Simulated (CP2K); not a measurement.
Run report: Ta, geometry relaxation (part 1 of 3)

Ta (Pm-3n, 8 atoms in the cell), computed with DFT, PBE, Gaussian and plane waves, basis DZVP-MOLOPT-SR-GTH, GTH potentials (CP2K 2026.2).

The geometry comes from this level: r2SCAN.

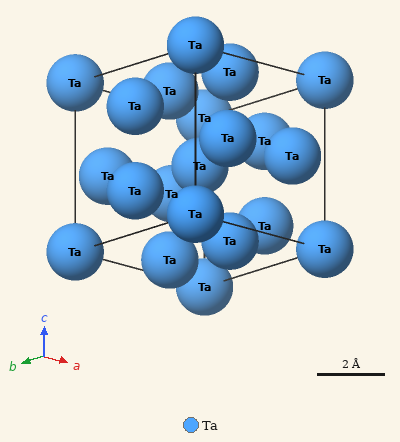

Fig. 1: The structure as given in the input (spheres-only view of the cell of the calculation, seen at an oblique angle).

Key numbers

```tsv
quantity	value
outcome	converged
space group (tolerance 0.01 Å)	Pm-3n (223)
free energy	−12676.8352 eV
pressure	0.00 GPa
final volume	148.97 Å³
largest force (length of the vector) at the end	under 0.001 eV/Å
final cell	a = 5.301 Å, b = 5.301 Å, c = 5.301 Å, α = 90.00°, β = 90.00°, γ = 90.00°
hardware	2 threads of Arm Neoverse V2, 24 GiB of memory available, shared host
wall time	6.1 min (CPU time 10 min)
peak memory	0.8 GiB
```

Notes

Spin–orbit coupling is left out, which matters for Ta.

Input file
```
&GLOBAL
 PROJECT run
 RUN_TYPE CELL_OPT
 PRINT_LEVEL LOW
&END GLOBAL
&MOTION
 &CELL_OPT
  OPTIMIZER BFGS
  KEEP_SPACE_GROUP T
  KEEP_SYMMETRY F
  EXTERNAL_PRESSURE [bar] 0.0
  PRESSURE_TOLERANCE [bar] 300
  MAX_FORCE 3e-4
  MAX_ITER 30
 &END CELL_OPT
 &PRINT
  &CELL
  &END CELL
  &FORCES
  &END FORCES
  &STRESS
  &END STRESS
 &END PRINT
&END MOTION
&FORCE_EVAL
 METHOD QS
 STRESS_TENSOR ANALYTICAL
 &DFT
  BASIS_SET_FILE_NAME BASIS_MOLOPT
  POTENTIAL_FILE_NAME GTH_POTENTIALS
  &QS
   EXTRAPOLATION USE_GUESS
  &END QS
  &MGRID
   CUTOFF 280
   REL_CUTOFF 50
  &END MGRID
  &XC
   &XC_FUNCTIONAL PBE
   &END XC_FUNCTIONAL
  &END XC
  &KPOINTS
   SCHEME MONKHORST-PACK 5 5 5
   SYMMETRY F
   FULL_GRID F
  &END KPOINTS
  &SCF
   ADDED_MOS 14
   EPS_SCF 1e-6
   MAX_SCF 80
   &DIAGONALIZATION
   &END DIAGONALIZATION
   &MIXING
    METHOD BROYDEN_MIXING
    ALPHA 0.3
   &END MIXING
   &SMEAR
    METHOD FERMI_DIRAC
    ELECTRONIC_TEMPERATURE [K] 232
   &END SMEAR
   &PRINT
    &ITERATION_INFO
    &END ITERATION_INFO
   &END PRINT
  &END SCF
 &END DFT
 &SUBSYS
  &CELL
   A 5.29282381 0.00000000 0.00000000
   B 0.00000000 5.29282381 0.00000000
   C -0.00000000 -0.00000000 5.29282381
  &END CELL
  &COORD
   SCALED
   Ta 0.00000000 0.00000000 -0.00000000
   Ta 0.50000000 0.50000000 0.50000000
   Ta 0.25000000 -0.00000000 0.50000000
   Ta 0.75000000 0.00000000 0.50000000
   Ta 0.50000000 0.75000000 -0.00000000
   Ta 0.50000000 0.25000000 -0.00000000
   Ta -0.00000000 0.50000000 0.75000000
   Ta -0.00000000 0.50000000 0.25000000
  &END COORD
  &KIND Ta
   BASIS_SET DZVP-MOLOPT-SR-GTH
   POTENTIAL GTH-PBE
  &END KIND
 &END SUBSYS
 &PRINT
  &STRESS_TENSOR
  &END STRESS_TENSOR
  &FORCES
  &END FORCES
 &END PRINT
&END FORCE_EVAL
```

Launched with:
```bash
cp2k.psmp -i run.inp
```

What the program printed
```
t9yy51

 CP2K| version string:                                       CP2K version 2026.2
 CP2K|            -lib tblite libvori libbqb
 CP2K| Input file name                                                   run.inp

 GLOBAL| Force Environment number                                              1
 GLOBAL| Cholesky decomposition library                                ScaLAPACK
 GLOBAL| Direct generalized diagonalization requested                          F
 GLOBAL| Matrix multiplication library                                 ScaLAPACK

 GENERATE|  Preliminary Number of Bonds generated:                             0
 GENERATE|  Achieved consistency in connectivity generation.

 *******************************************************************************
 *******************************************************************************
 **                                                                           **
 **     #####                         ##              ##                      **
 **    ##   ##            ##          ##              ##                      **
 **   ##     ##                       ##            ######                    **
 **   ##     ##  ##   ##  ##   #####  ##  ##   ####   ##    #####    #####    **
 **   ##     ##  ##   ##  ##  ##      ## ##   ##      ##   ##   ##  ##   ##   **
 **   ##  ## ##  ##   ##  ##  ##      ####     ###    ##   ######   ######    **
 **    ##  ###   ##   ##  ##  ##      ## ##      ##   ##   ##       ##        **
 **     #######   #####   ##   #####  ##  ##  ####    ##    #####   ##        **
 **           ##                                                    ##        **
 **                                                                           **
 **                                                ... make the atoms dance   **
 **                                                                           **
 **                      J. Chem. Phys. 152, 194103 (2020)                    **
 **                                                                           **
 *******************************************************************************

 TOTAL NUMBERS AND MAXIMUM NUMBERS

  Total number of            - Atomic kinds:                                   1
                             - Atoms:                                          8
                             - Shell sets:                                     8
                             - Shells:                                        64
                             - Primitive Cartesian functions:                 48
                             - Cartesian basis functions:                    248
                             - Spherical basis functions:                    208

  Maximum angular momentum of- Orbital basis functions:                        3
                             - Local part of the GTH pseudopotential:          2
                             - Non-local part of the GTH pseudopotential:      4

 SCF PARAMETERS         Density guess:                                    ATOMIC
                        --------------------------------------------------------
                        max_scf:                                              80
                        max_scf_history:                                       0
                        max_diis:                                              4
                        --------------------------------------------------------
                        eps_scf:                                        1.00E-06
                        eps_scf_history:                                0.00E+00
                        eps_diis:                                       1.00E-01
                        eps_eigval:                                     1.00E-05
                        --------------------------------------------------------
                        level_shift [a.u.]:                             0.000000
                        added MOs                                        14    0
                        --------------------------------------------------------
                        Mixing method:                            BROYDEN_MIXING
                                                charge density mixing in g-space
                        --------------------------------------------------------
                        Smear method:                                FERMI_DIRAC
                        Electronic temperature [K]:                        232.0
                        Electronic temperature [a.u.]:                  7.35E-04
                        Accuracy threshold:                             1.00E-10
                        --------------------------------------------------------
                        No outer SCF

 CELL_OPT| Pressure tolerance [bar]:                                       300.0
 CELL_OPT| Keep volume of cell:                                               NO
 CELL_OPT| Keep angles between the cell vectors:                              NO
 CELL_OPT| Keep cell symmetry:                                                NO
 CELL_OPT| Constraint:                                                      NONE

 BFGS| Use rational function optimization for step estimation:                NO
 BFGS| Use model Hessian for initial guess:                                   NO
 BFGS| Restart Hessian:                                                       NO
 BFGS| Trust radius:                                                       0.472

 -------------------------------------------------------------------------------
 ----                   SPACE GROUP SYMMETRY INFORMATION                    ----
 -------------------------------------------------------------------------------
 SPGR| SPACE GROUP NUMBER:                                                   223
 SPGR| INTERNATIONAL SYMBOL:                                               Pm-3n
 SPGR| POINT GROUP SYMBOL:                                                  m-3m
 SPGR| SCHOENFLIES SYMBOL:                                                  Oh^3
 SPGR| NUMBER OF SYMMETRY OPERATIONS:                                         48
 SPGR| NUMBER OF UNIQUE ROTATIONS:                                            48
 SPGR| NUMBER OF REDUCED SYMMETRY OPERATIONS:                                 48
 SPGR| NUMBER OF PARTICLES AND SYMMETRIZED PARTICLES:                  8       8
 SPGR| NUMBER OF ATOMS AND SYMMETRIZED ATOMS:                          8       8
 SPGR| NUMBER OF SHELLS AND SYMMETRIZED SHELLS:                        0       0

 *******************************************************************************
 ***                     STARTING   CELL   OPTIMIZATION                      ***
 ***                                   BFGS                                  ***
 *******************************************************************************

 CELL| Volume [angstrom^3]:                                           148.273081
 CELL| Vector a [angstrom]:       5.293     0.000     0.000   |a| =     5.292824
 CELL| Vector b [angstrom]:       0.000     5.293     0.000   |b| =     5.292824
 CELL| Vector c [angstrom]:       0.000     0.000     5.293   |c| =     5.292824
 CELL| Angle (b,c), alpha [degree]:                                    90.000000
 CELL| Angle (a,c), beta  [degree]:                                    90.000000
 CELL| Angle (a,b), gamma [degree]:                                    90.000000
 CELL| Numerically orthorhombic:                                             YES
 CELL| Periodicity                                                           XYZ

 Extrapolation method: initial_guess

 Number of electrons:                                                        104
 Number of occupied orbitals:                                                 52
 Number of molecular orbitals:                                                66

 Number of orbital functions:                                                208
 Number of independent orbital functions:                                    208

 SCF WAVEFUNCTION OPTIMIZATION

  ------------------------------------------------------------------------------
     1 NoMix/Diag. 0.30E+00    3.7     0.45796877      -469.4180478858 -4.69E+02
     2 Broy./Diag. 0.30E+00    4.5     0.13288710      -469.7193822104 -3.01E-01
     3 Broy./Diag. 0.30E+00    4.5     0.15300014      -467.0438978071  2.68E+00
     4 Broy./Diag. 0.30E+00    4.4     0.01650694      -465.7071950256  1.34E+00
     5 Broy./Diag. 0.30E+00    4.5     0.02417512      -465.7938186065 -8.66E-02
     6 Broy./Diag. 0.30E+00    4.5     0.00153143      -465.8711410625 -7.73E-02
     7 Broy./Diag. 0.30E+00    4.5     0.00030501      -465.8657891570  5.35E-03
     8 Broy./Diag. 0.30E+00    4.5     0.00002687      -465.8651635855  6.26E-04
     9 Broy./Diag. 0.30E+00    4.5     0.00007928      -465.8651900190 -2.64E-05
    10 Broy./Diag. 0.30E+00    4.5     0.00000317      -465.8652497052 -5.97E-05
    11 Broy./Diag. 0.30E+00    4.5     0.00000383      -465.8651334506  1.16E-04
    12 Broy./Diag. 0.30E+00    4.5     0.00000226      -465.8650611835  7.23E-05
    13 Broy./Diag. 0.30E+00    4.5     0.00000113      -465.8650363588  2.48E-05
    14 Broy./Diag. 0.30E+00    4.5     0.00000017      -465.8650307984  5.56E-06

  *** SCF run converged in    14 steps ***

  Electronic density on regular grids:       -104.0000000024       -0.0000000024
  Core density on regular grids:              103.9999999884       -0.0000000116
  Total charge density on r-space grids:       -0.0000000141
  Total charge density g-space grids:          -0.0000000141

  Overlap energy of the core charge distribution:               0.00000002643232
  Self energy of the core charge distribution:               -693.44028814233320
  Core Hamiltonian energy:                                    148.35235643161226
  Hartree energy:                                             134.00928182021858
  Exchange-correlation energy:                                -54.78613829223290
  Electronic entropic energy:                                  -0.00024264205714
  Fermi energy:                                                 0.46448530859944

  Total energy:                                              -465.86503079844863
  Total energy (extrapolated to T->0):                       -465.86490947742004

 ENERGY| Total FORCE_EVAL ( QS ) energy [hartree]           -465.865031014282863

 FORCES| Atomic forces [hartree/bohr]
 FORCES|   Atom     x               y               z               |f|
 FORCES|      1  5.60914964E-10 -5.84148188E-10  5.60962762E-10   9.85156801E-10
 FORCES|      2  5.65306763E-10  5.88314227E-10  5.65297919E-10   9.92596143E-10
 FORCES|      3  1.76173155E-09 -3.46619938E-10  3.33688993E-10   1.82625075E-09
 FORCES|      4 -1.76951365E-09 -3.49020518E-10  3.37318973E-10   1.83487819E-09
 FORCES|      5  3.31564090E-10  1.77025701E-09  3.27321378E-10   1.83054197E-09
 FORCES|      6  3.39750949E-10 -1.76616023E-09  3.35589927E-10   1.82958281E-09
 FORCES|      7  3.29574802E-10  3.50339819E-10 -1.91287109E-12   4.81000205E-10
 FORCES|      8  3.33460573E-10  3.53038468E-10 -1.86665908E-12   4.85629075E-10
 FORCES| Sum     2.45279004E-09  1.60006489E-11  2.45640042E-09
 FORCES| Total atomic force                                       3.47135968E-09

 STRESS| Analytical stress tensor [bar]
 STRESS|                        x                   y                   z
 STRESS|      x        9.38008673892E+03  -1.22110157304E-04  -3.14165256775E-04
 STRESS|      y       -1.22110157304E-04   9.38008673924E+03   1.23571890847E-04
 STRESS|      z       -3.14165256775E-04   1.23571890847E-04   9.38008814565E+03
 STRESS| 1/3 Trace                                             9.38008720794E+03
 STRESS| Determinant                                           8.25316691028E+11

 STRESS| Eigenvectors and eigenvalues of the analytical stress tensor [bar]
 STRESS|                        1                   2                   3
 STRESS| Eigenvalues   9.38008660147E+03   9.38008679527E+03   9.38008822707E+03
 STRESS|      x           0.791717697644     -0.572449877340     -0.213270310103
 STRESS|      y           0.600338419059      0.793689686852      0.098236773090
 STRESS|      z           0.113034816935     -0.205810152614      0.972041825870

 SPGR STRESS| Symmetrized stress tensor [GPa]
 SPGR STRESS|                        x                   y                   z
 SPGR STRESS|      x        9.38008720794E-01   0.00000000000E+00   0.00000000000E+00
 SPGR STRESS|      y        0.00000000000E+00   9.38008720794E-01   0.00000000000E+00
 SPGR STRESS|      z        0.00000000000E+00   0.00000000000E+00   9.38008720794E-01
 SPGR STRESS| 1/3 Trace                                             9.38008720794E-01
 SPGR STRESS| Determinant                                           8.25316691028E-01

 SPGR STRESS| Eigenvectors and eigenvalues of the symmetrized stress tensor [GPa]
 SPGR STRESS|                        1                   2                   3
 SPGR STRESS| Eigenvalues   9.38008720794E-01   9.38008720794E-01   9.38008720794E-01
 SPGR STRESS|      x           1.000000000000      0.000000000000      0.000000000000
 SPGR STRESS|      y           0.000000000000      1.000000000000      0.000000000000
 SPGR STRESS|      z           0.000000000000      0.000000000000      1.000000000000

 OPT| **************************************************************************
 OPT| Step number                                                              0
 OPT| Optimization method                                                   BFGS
 OPT| Total energy [hartree]                                     -465.8650310143
 OPT| Internal pressure [bar]                                    9380.0872079382
 OPT| Used time [s]                                                       75.321
 OPT| **************************************************************************
 OPT| Estimated peak process memory [MiB]                                    736
```
